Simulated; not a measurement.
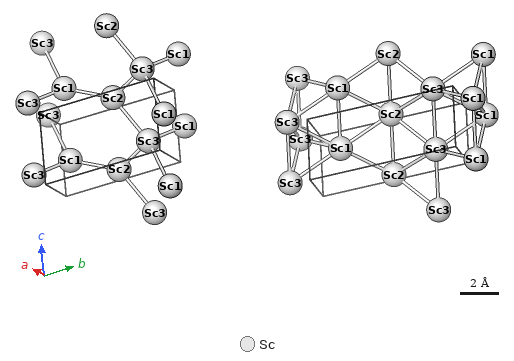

Two geometries of a crystal of Sc (built on the random type) (coarse preliminary run), drawn at one scale. One is the start of a relaxation, the other its converged end. A ball-and-stick model of the cell of the calculation, repeated 1 × 1 × 2 with one cell outlined, seen from a free direction.

Computed with DFT PBE, scalar-relativistic, plane waves, PAW. Settings: plane-wave cutoff 420 eV; k-point mesh 6 × 4 × 6; occupations gaussian; smearing width 0.1 eV; no spin polarisation; cell and atoms relaxed; force threshold 0.04 eV/Å; at most 70 steps.

Question: Which one is relaxed?

Answer: The right one is the relaxed one. Case: random cell without symmetry. Over 14 accepted moves (18 points after the start) the energy falls by 4.759 eV per cell of the calculation. Largest force component: 1.8 eV/Å at the start, 0.0047 eV/Å at the end. The pressure goes from 0.01 to 0.02 GPa. The line search rejected the trial steps at points 10, 12 of the run, counted from 0. The SCF was repeated twice at an unchanged geometry on a basis and grid sized afresh for the cell, which shifted the energy by 49.8 meV per cell of the calculation at most. The atom that moves furthest relative to the cell is Sc1 (1.07 Å along [3 1 3]). The volume changes by −16.7 %, with a 4.089 → 3.311 Å (−19.0 %), b 6.318 → 8.003 Å (+26.7 %), c 3.864 → 3.311 Å (−14.3 %), α 78.3° → 78.1°, β 71.3° → 60.0°, γ 101.9° → 90.0°. Near-neighbour distances that change, for instance: Sc1–Sc3 3.269 → 4.627 Å, Sc1–Sc1 4.639 → 3.310 Å, Sc1–Sc2 4.545 → 3.232 Å, Sc2–Sc3 4.241 → 3.195 Å. New near contacts form: Sc1–Sc2 (4.13 → 3.23 Å), Sc1–Sc2 (4.55 → 3.23 Å), Sc1–Sc3 (4.11 → 3.23 Å), Sc2–Sc3 (4.24 → 3.20 Å). Bond angles that change, for instance: Sc1–Sc3–Sc2 87.8° → 145.4°, Sc3–Sc1–Sc3 104.5° → 61.6°, Sc2–Sc3–Sc2 94.2° → 62.4°. The space group (tolerance 0.01 Å) goes from P1 (No. 1) to R-3m (No. 166).

Timing: the PBE cell relaxation behind this (3 atoms in its input) took 61 s of wall time on 4 threads (processor not recorded). The program was a development build.
